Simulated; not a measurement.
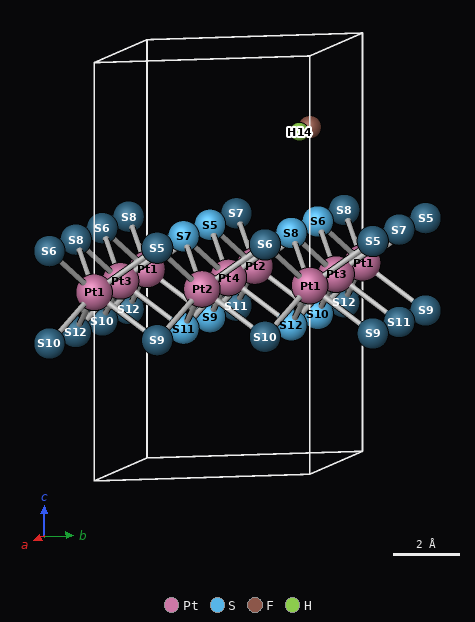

Figure 1. The structure as given in the input (ball-and-stick view of the cell of the calculation, with the vacuum cut short, seen slightly off an axis; neighbours outside the cell are drawn fainter; atoms are numbered from 1 in the order of the input). An atom can appear more than once, as a periodic image.

## Run report: Pt4HS8F, single-point calculation

The run: single-point calculation of Pt4HS8F (slab, 14 atoms in the cell). Method and program: DFT PBE+D3(BJ), scalar-relativistic, plane waves, PAW, PAW set soft_1, no spin polarisation.

Figures and captions count atoms from 1; the log counts them from 0 in places.

**Output**
```
Engine: dft, aarch64-unknown-linux-gnu
Pseudopotentials: kind: paw
Pseudopotential: Pt, paw, valence charge 18, recommended cutoff 420 eV (normal), [file]
Pseudopotential: S, paw, valence charge 6, recommended cutoff 420 eV (normal), [file]
Pseudopotential: F, paw, valence charge 7, recommended cutoff 420 eV (normal), [file]
Pseudopotential: H, paw, valence charge 1, recommended cutoff 420 eV (normal), [file]
Functional definition: PBE
  parameter kappa = 0.804
  parameter beta = 0.06672455060314922
  exchange = pbe_x(kappa = kappa, mu = beta*pi^2/3)
  correlation = pbe_c(beta = beta)
Crystal: 14 atoms, lattice volume = 848.346 Å³
Basis set: ecut = 420 eV, 16605 PW (Γ), exchange–correlation on 96×96×288 points (8 copies of the dense FFT grid, shifted against one another)
Bands: 78, of which v1, the nominal top of the filled ones, is band 64 counted from 1 (63 counted from 0)
Symmetry: 1 space group operations
Space group: P1 (ITA 1), of the structure as read, at distance tolerance 9.5e-5 Å
k-points: 20 of 36 (time reversal used)
Non-local potential: Pt, projectors of the file, l = 0: 3, l = 1: 2, l = 2: 2, l = 3: 1
Non-local potential: S, projectors of the file, l = 0: 2, l = 1: 2, l = 2: 1
Non-local potential: F, projectors of the file, l = 0: 2, l = 1: 2, l = 2: 1
Non-local potential: H, projectors of the file, l = 0: 2, l = 1: 1
PAW form: soft (Blöchl's): semilocal exchange-correlation on the pseudo side does not see the compensation charge
PAW one-centre angular grid: Pt, 590 points (default); XC on 64 Gauss nodes
PAW one-centre angular grid: S, 110 points (default); XC on 64 Gauss nodes
PAW one-centre angular grid: F, 110 points (default); XC on 64 Gauss nodes
PAW one-centre angular grid: H, 110 points (default); XC on 64 Gauss nodes
Initial wavefunctions: pseudopotential atomic-orbital guess
Functional: x = pbe(κ = 0.804, μ = 0.2195149727645171), c = pbe(β = 0.06672455060314922)
SCF iter   1: F=—  HF=-58143.502363 eV  |F-HF|=—  |Δ(HF+E_count)|=         —  Δρ=5.10e-2  dr2=2.95e1  ethr=3.10e-3  p=-0.000 e·Å  D=-4.26e-7 V/Å  ΔV_dip=0.00 eV  dr2_dipole=3.15e-2  V_vac-E_F(+/−)=4.71/4.71 eV  ⟨swp⟩=9.4  Hψ=7699  notcnv=0
efield: sawtooth ramp at fractional position 0.8120 (placed from the atoms, in the widest stretch of the axis that holds none; the zero of the levels goes with the place), width 0.0400; the density the first Hamiltonian is built on has a dipole p = -0.000 e·Å; the dipole correction subtracts the counter field D = -4.26e-7 V/Å, which shifts the + side's vacuum level by +0.00 eV against the − side's; the planar-averaged density in the ramp window peaks in size at 6.3e-6 e/Å³
preconditioner: auto → LDOS  [metal: Δε(μ)=0.002 eV  Ē_g=7.949 eV  σ=0.100 eV  W_gap=0.01  n_scr=108 (ndim 8)  ℏωp=12.4 eV  f_vac=0.658  D(μ)=9.65/eV (n_scr^D=50)  β→1.0]
SCF iter   2: F=—  HF=-58139.779193 eV  |F-HF|=—  |Δ(HF+E_count)|=    3.72e0  Δρ=3.28e-2  dr2=7.69e0  ethr=3.10e-3  p=-0.102 e·Å  D=-2.18e-2 V/Å  ΔV_dip=0.45 eV  dr2_dipole=1.16e-1  V_vac-E_F(+/−)=5.30/4.85 eV  ⟨swp⟩=4.0  Hψ=4534  notcnv=0  defer=100
SCF iter   3: F=—  HF=-58138.881367 eV  |F-HF|=—  |Δ(HF+E_count)|=   8.98e-1  Δρ=2.02e-2  dr2=2.64e0  ethr=3.10e-3  p=-0.213 e·Å  D=-4.54e-2 V/Å  ΔV_dip=0.95 eV  dr2_dipole=4.36e-3  V_vac-E_F(+/−)=6.08/5.14 eV  ⟨swp⟩=4.2  Hψ=3973  notcnv=0  defer=100
SCF iter   4: F=—  HF=-58138.329749 eV  |F-HF|=—  |Δ(HF+E_count)|=   5.52e-1  Δρ=5.65e-3  dr2=2.58e-1  ethr=2.06e-3  p=-0.097 e·Å  D=-2.07e-2 V/Å  ΔV_dip=0.43 eV  dr2_dipole=8.17e-4  V_vac-E_F(+/−)=5.60/5.17 eV  ⟨swp⟩=2.0  Hψ=2787  notcnv=0  defer=100
SCF iter   5: F=—  HF=-58138.283254 eV  |F-HF|=—  |Δ(HF+E_count)|=   4.65e-2  Δρ=1.80e-3  dr2=2.34e-2  ethr=2.01e-4  p=-0.078 e·Å  D=-1.65e-2 V/Å  ΔV_dip=0.34 eV  dr2_dipole=1.77e-4  V_vac-E_F(+/−)=5.51/5.16 eV  ⟨swp⟩=2.4  Hψ=2547  notcnv=0  defer=100
SCF iter   6: F=—  HF=-58138.278875 eV  |F-HF|=—  |Δ(HF+E_count)|=   4.38e-3  Δρ=2.07e-4  dr2=2.30e-4  ethr=1.83e-5  p=-0.067 e·Å  D=-1.44e-2 V/Å  ΔV_dip=0.30 eV  dr2_dipole=1.57e-7  V_vac-E_F(+/−)=5.48/5.18 eV  ⟨swp⟩=2.0  Hψ=2442  notcnv=0  defer=100
SCF iter   7: F=—  HF=-58138.279171 eV  |F-HF|=—  |Δ(HF+E_count)|=   2.96e-4  Δρ=4.01e-5  dr2=1.87e-5  ethr=1.80e-7  p=-0.066 e·Å  D=-1.40e-2 V/Å  ΔV_dip=0.29 eV  dr2_dipole=2.73e-7  V_vac-E_F(+/−)=5.48/5.18 eV  ⟨swp⟩=3.0  Hψ=2752  notcnv=0  defer=100
SCF iter   8: F=—  HF=-58138.279036 eV  |F-HF|=—  |Δ(HF+E_count)|=   1.35e-4  Δρ=1.21e-5  dr2=2.36e-6  ethr=1.46e-8  p=-0.066 e·Å  D=-1.40e-2 V/Å  ΔV_dip=0.29 eV  dr2_dipole=7.09e-8  V_vac-E_F(+/−)=5.48/5.18 eV  ⟨swp⟩=2.0  Hψ=2244  notcnv=0  defer=100
SCF iter   9: F=—  HF=-58138.279036 eV  |F-HF|=—  |Δ(HF+E_count)|=   2.44e-7  Δρ=5.33e-6  dr2=4.43e-7  ethr=1.84e-9  p=-0.065 e·Å  D=-1.40e-2 V/Å  ΔV_dip=0.29 eV  dr2_dipole=7.38e-10  V_vac-E_F(+/−)=5.48/5.19 eV  ⟨swp⟩=2.6  Hψ=3149  notcnv=0  defer=100
SCF iter  10: F=-58138.279036 eV  HF=-58138.279036 eV  |F-HF|=1.74e-7  |Δ(HF+E_count)|=   2.23e-7  Δρ=1.74e-6  dr2=3.03e-8  ethr=7.81e-11  p=-0.065 e·Å  D=-1.40e-2 V/Å  ΔV_dip=0.29 eV  dr2_dipole=5.54e-11  V_vac-E_F(+/−)=5.48/5.19 eV  ⟨swp⟩=24.1  Hψ=14812  notcnv=0
SCF 1 converged in 10 iterations: F = -58138.279036 eV  dr2 = 3.03e-8
  greatest PAW one-centre occupation: 1.000 electrons in one spin orbital (limit 2), on the Pt atom at site 1 (counted from 0), in its partial waves of l = 0
```

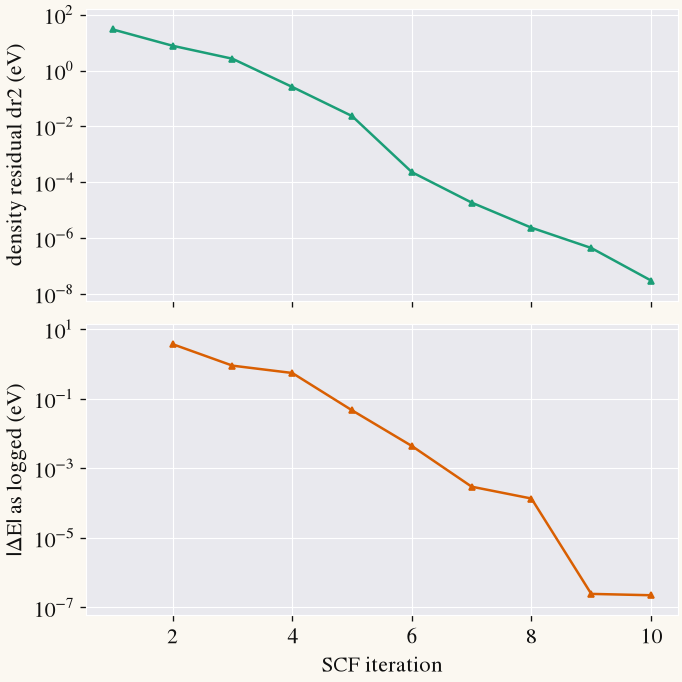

Figure 2. Convergence of the self-consistent field: density residual dr2 and size of the energy change against the SCF iteration. The residual falls at every step.

```
WARN: The output density's exchange-correlation potential varies sharply where the density is thin. Do not read a vacuum level from v_tot or v_xc, or from such a field of the output density. On a cell that repeats whose density bears no net charge and no dipole along the vacuum's axis use v_es (v_loc + v_h of the components); under efield.dipole_correction with no amplitude use v_es + v_field, which holds any external_charges[].barrier, or the levels of the report's work_function block, which leave it out; under a non-zero efield.amplitude the vacuum is tilted and has no level; on a cell that repeats and bears such a dipole with no correction it is tilted too, and efield.dipole_correction with no amplitude gives each side of its ramp a level where efield: is served; in a cell that repeats whose density bears a net charge (total_charge, or a fill off its count) it is curved and has none; of a slab under crystal.periodic whose density bears no net charge use v_es, which has a level on each side, short of where the two are joined; of another it falls or rises all the way out and has none; of a slab beside external_charges read slab_vacuum_level instead, which it has where they leave it neutral. The grid or the basis barely resolves most such structure, and the values can differ between equally converged runs; as a rule a tighter scf.convergence.dr2_threshold does not remove it. Where the density itself ripples (under the LDA too) a higher basis.ecutwfc lessens it. The files hold the spikes' plane waves up to the density's cutoff. Files: v_tot_of_output_density and the like, and their columns of v_z.tsv (output.write_potential); v_xc_of_output_density and the like, and their columns of v_comp_z.tsv (output.write_potential_components). Measured: with its Gaussian average of σ = 0.25 Å subtracted twice, the exchange-correlation potential is over 0.1 eV at 484 of the grid points where the equally averaged density (valence and model cores) is under 1e-3 e/Å³, and 0.403 eV at the most among them, at an averaged density of 8.2e-4 e/Å³. The input density's (outcome.potential() and, of a run that writes arrays, v_tot and v_xc) is over 0.1 eV, so measured, at 603 points of its own thin density, 0.402 eV at the most. See output.write_potential in the manual, Limitations
SCF converged after 10 iterations
Free energy (F): -58138.279036 eV
Harris-Foulkes:  -58138.279036 eV  (|F-HF|=1.74e-7)
Internal energy: -58138.249217 eV  (E = F + TS)
E sigma→0 (E₀):  -58138.264126 eV
Entropy (-TS):   -0.029820 eV (-2.130 meV/atom)
Fermi energy:    -0.913280 eV
Dipole field:    D = -0.013966 V/Å  (p = -0.065478 e·Å, saw-weighted, corrected)
Work function:   Φ+ = 5.4762 eV   Φ− = 5.1852 eV
Levels:          The Fermi level and band energies are counted from a zero that moves with the ramp; work functions are not
--- Per-component energies (eV) ---
  E_band       = -2763.927817
  E_kinetic    = 3418.276887
  E_local      = -87693.480868  (includes V_loc(G=0)·N_el)
  E_nonlocal   = 1179.385962
  E_hartree    = 41796.400622
  E_xc         = -1713.475255
  E_vxc        = -1840.304462  (∫ρ·V_xc dr)
  E_paw        = -43006.860235  (= ΣΔE_a)
  E_vpaw       = -1418.437814  (= ΣTr[D̂ρ^β])
  E_aug_tail   = 0.004681  (compensation charges beyond the density's cutoff)
  E_efield     = 0.000457  (sawtooth field / dipole correction)
  E_vefield    = -2.187076  (∫n·V_field dr)
  E_ewald      = 27885.003658
  E_disp       = -3.505127  (pairwise vdW)
  E_smearing   = -0.029820  (= −TS)
  E_closure    = -0.000000  (closes the sum)
  Σ components = -58138.279036   (vs F -58138.279036, Δ=0.00e0)
--- Forces (eV/Å), atoms counted from 1 ---
  atom   1  Pt     0.09084862     0.03168359     0.02476556
  atom   2  Pt    -0.00307270     0.01338388     0.05424428
  atom   3  Pt    -0.05069498     0.01229956     0.04993466
  atom   4  Pt    -0.01257456    -0.07057569     0.00531747
  atom   5  S     -0.00316111    -0.00693853    -0.03114870
  atom   6  S     -0.04901370     0.00753225    -0.10094965
  atom   7  S      0.01384968    -0.00075714    -0.02438229
  atom   8  S     -0.02514707     0.01283731     0.11822937
  atom   9  S      0.01275090     0.00589759     0.01589397
  atom  10  S      0.00025654     0.00698575     0.05366188
  atom  11  S     -0.01361362    -0.00179463     0.01995555
  atom  12  S     -0.00690211    -0.00847874    -0.02151468
  atom  13  F      5.80564571    -0.00124748     0.00029911
  atom  14  H     -5.75923563    -0.00082680    -0.16425401
  max |Σ_I F_I| component: 6.40e-5 eV/Å
--- Band table (eV; the first three rows and the last of 20) ---
  k-point 0: bands = ["-100.1884", "-100.1871", "-100.1826", "-100.1816", "-54.6064", "-54.6036", "-54.5992", "-54.5965", "-54.2312", "-54.2308", "-54.2302", "-54.2083", "-54.2070", "-54.2047", "-54.1983", "-54.1982", "-23.4804", "-16.1587", "-14.7955", "-14.7926", "-14.7892", "-14.2485", "-13.7870", "-13.7863", "-13.7860", "-7.9929", "-7.9913", "-7.9910", "-7.6826", "-6.9751", "-6.5084", "-6.5072", "-6.5040", "-6.4940", "-6.4933", "-6.4925", "-6.4754", "-6.4710", "-6.4562", "-6.3098", "-6.3098", "-5.5860", "-5.5858", "-4.5727", "-4.5692", "-4.5680", "-4.4446", "-4.3627", "-3.9245", "-3.9130", "-3.8953", "-3.7341", "-3.7200", "-3.6794", "-3.3862", "-2.8585", "-2.8529", "-2.8483", "-2.7253", "-2.4810", "-2.4805", "-2.4792", "-0.5577", "-0.5574", "-0.1845", "-0.1839", "0.0809", "0.1743", "0.1937", "0.4745", "0.4857", "0.4887", "0.5568", "2.3880", "2.6100", "2.6438", "2.6541", "3.8755"]
  k-point 1: bands = ["-100.1884", "-100.1871", "-100.1826", "-100.1816", "-54.6062", "-54.6037", "-54.5992", "-54.5966", "-54.2299", "-54.2295", "-54.2283", "-54.2088", "-54.2081", "-54.2049", "-54.2003", "-54.1988", "-23.4804", "-16.0819", "-14.9041", "-14.7971", "-14.7967", "-14.2208", "-13.8212", "-13.7841", "-13.7835", "-7.9018", "-7.8970", "-7.8953", "-7.6019", "-6.9811", "-6.9099", "-6.9003", "-6.4473", "-6.4431", "-6.4367", "-6.4318", "-6.4231", "-6.4187", "-6.2290", "-6.0320", "-6.0289", "-5.6620", "-5.6610", "-4.7661", "-4.6504", "-4.6482", "-4.4499", "-4.3635", "-4.2132", "-4.1690", "-4.1526", "-3.7301", "-3.7192", "-3.6025", "-3.4776", "-3.0880", "-3.0876", "-2.6435", "-2.4863", "-2.2677", "-2.1046", "-2.1010", "-0.7698", "-0.4681", "-0.4613", "-0.3324", "-0.0500", "0.0318", "0.0457", "0.4011", "0.4275", "0.4330", "0.5745", "2.7742", "2.8554", "2.8916", "2.9016", "3.9932"]
  k-point 2: bands = ["-100.1884", "-100.1871", "-100.1826", "-100.1816", "-54.6057", "-54.6041", "-54.5991", "-54.5967", "-54.2273", "-54.2266", "-54.2227", "-54.2112", "-54.2105", "-54.2059", "-54.2042", "-54.2003", "-23.4804", "-15.8638", "-15.1897", "-14.8059", "-14.8055", "-14.1430", "-13.9130", "-13.7788", "-13.7781", "-7.6795", "-7.6778", "-7.6662", "-7.4103", "-7.1854", "-7.1838", "-6.9684", "-6.6574", "-6.4609", "-6.3265", "-6.3170", "-6.2994", "-6.2864", "-5.9942", "-5.8523", "-5.8475", "-5.6310", "-5.6263", "-5.1877", "-5.0522", "-5.0499", "-4.4933", "-4.4538", "-4.4473", "-4.3679", "-4.3517", "-3.7783", "-3.7414", "-3.7152", "-3.3058", "-3.2182", "-3.2178", "-2.5756", "-1.9483", "-1.7910", "-1.7378", "-1.7316", "-1.0651", "-0.9760", "-0.7210", "-0.4424", "-0.3316", "-0.3182", "-0.2374", "0.2760", "0.3812", "0.4205", "0.6000", "3.4613", "3.4720", "3.5097", "3.5835", "4.3242"]
  k-point 19: bands = ["-100.1884", "-100.1871", "-100.1826", "-100.1816", "-54.6058", "-54.6036", "-54.5997", "-54.5966", "-54.2263", "-54.2232", "-54.2176", "-54.2153", "-54.2117", "-54.2096", "-54.2041", "-54.2010", "-23.4804", "-15.5451", "-15.5412", "-14.8124", "-14.8076", "-14.0327", "-14.0303", "-13.7759", "-13.7755", "-7.5529", "-7.5514", "-7.4063", "-7.3973", "-7.2804", "-7.2797", "-6.9709", "-6.6807", "-6.6687", "-6.2177", "-6.2040", "-6.0891", "-6.0857", "-6.0722", "-6.0720", "-5.6325", "-5.6285", "-5.4677", "-5.4620", "-5.3919", "-5.3904", "-4.5114", "-4.5103", "-4.4111", "-4.3621", "-4.1826", "-4.1568", "-3.7540", "-3.7221", "-3.2546", "-3.2506", "-2.8971", "-2.8593", "-1.6109", "-1.5985", "-1.4712", "-1.4563", "-1.2417", "-1.2384", "-0.9084", "-0.8674", "-0.5226", "-0.4988", "0.0364", "0.0404", "0.3392", "0.4335", "0.6769", "3.8536", "3.9038", "4.0483", "4.0723", "4.5988"]
```

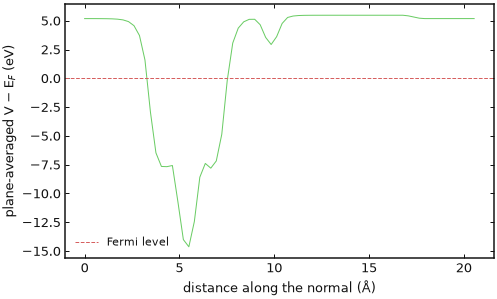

Figure 3. Plane average of the electrostatic potential energy of an electron across the cell, from the Fermi level. The vacuum level lies 5.48 eV above the Fermi level on the upper side and 5.19 eV on the lower.

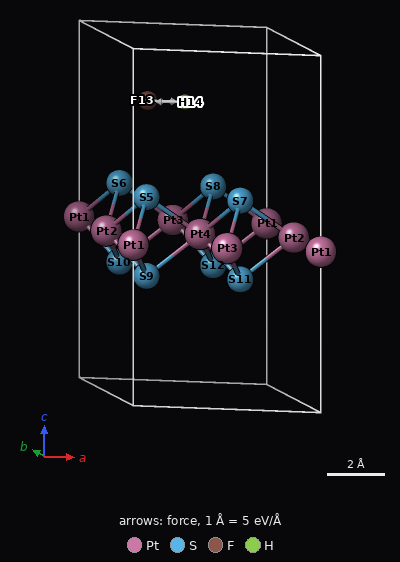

Figure 4. Forces on the atoms as white arrows (ball-and-stick view of the cell of the calculation, with the vacuum cut short, seen slightly off an axis; atoms are numbered from 1 in the order of the input); the smallest are left out. The largest act on F13 (5.81 eV/Å); H14 (5.76 eV/Å). The geometry is not a stationary point of this energy.

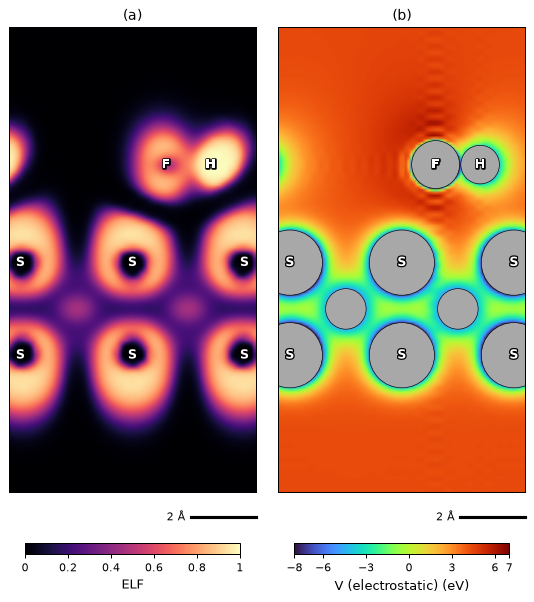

Figure 5. (a) electron localisation function; (b) electrostatic potential energy of an electron on the (010) plane of the calculation cell, a cut from vacuum to vacuum. Grey discs, where drawn, cover atomic cores. In a PAW calculation such maps are meaningful between the atoms, not at the nuclei.

The run was set up as follows.

**Input file**
```yaml
crystal:
  lattice:
    - [6.8569285944, 1.0e-10, 0.0]
    - [-3.4284642972, 5.9382743546, 0.0]
    - [0.0, 0.0, 20.8345014764]
  atoms:
    - { symbol: Pt, position: [0.0, 0.0, 0.2600134563] }
    - { symbol: Pt, position: [0.0, 0.5, 0.2600134563] }
    - { symbol: Pt, position: [0.5, 0.0, 0.2600134563] }
    - { symbol: Pt, position: [0.5, 0.5, 0.2600134563] }
    - { symbol: S, position: [0.1666666667, 0.3333333333, 0.3280376775] }
    - { symbol: S, position: [0.1666666667, 0.8333333333, 0.3280376775] }
    - { symbol: S, position: [0.6666666667, 0.3333333333, 0.3280376775] }
    - { symbol: S, position: [0.6666666667, 0.8333333333, 0.3280376775] }
    - { symbol: S, position: [0.1666666667, 0.3333333333, 0.191989235] }
    - { symbol: S, position: [0.1666666667, 0.8333333333, 0.191989235] }
    - { symbol: S, position: [0.6666666667, 0.3333333333, 0.191989235] }
    - { symbol: S, position: [0.6666666667, 0.8333333333, 0.191989235] }
    - { symbol: F, position: [0.3174239823, 0.8333333333, 0.4720296038] }
    - { symbol: H, position: [0.515909351, 0.8333333333, 0.4720296038] }
basis:
  ecutwfc: 420
kpoints:
  mp_grid: { grid: [6, 6, 1] }
hamiltonian:
  xc: pbe
  pseudopotentials: { kind: paw, paw: { folder: soft_1 } }
  dispersion: d3bj
scf:
  occupations: { method: gaussian, width: 0.1 }
output:
  forces: true
  eigenvalues: true
  write_density: true
  write_potential: true
  elf: true
  volumetric_format: npy
efield:
  axis: 3
  dipole_correction: true
  ramp_width: 0.04
```

Launch command:
```bash
dft run input.yaml --threads 2 --pin off --max-ram 6144MiB --backend cpu --events-out ev --progress --plain --runs-dir out
```

**Key numbers**

```tsv
quantity	value
outcome	converged
electrons treated	128
free energy	−58138.2790 eV
work function, top face	5.48 eV
work function, bottom face	5.19 eV
Fermi energy	−0.913 eV
gap on the k-point mesh	none (metallic)
work function (upper face)	5.48 eV
largest force (length of the vector)	5.806 eV/Å
hardware	2 threads of Arm Neoverse V1, 24 GiB of memory available, shared host
wall time	88 s (CPU time 2.9 min)
peak memory	1.6 GiB
```

**Notes**

Warnings of the run: the exchange-correlation potential is rough where the density is thin. Spin–orbit coupling is left out, which matters for Pt.
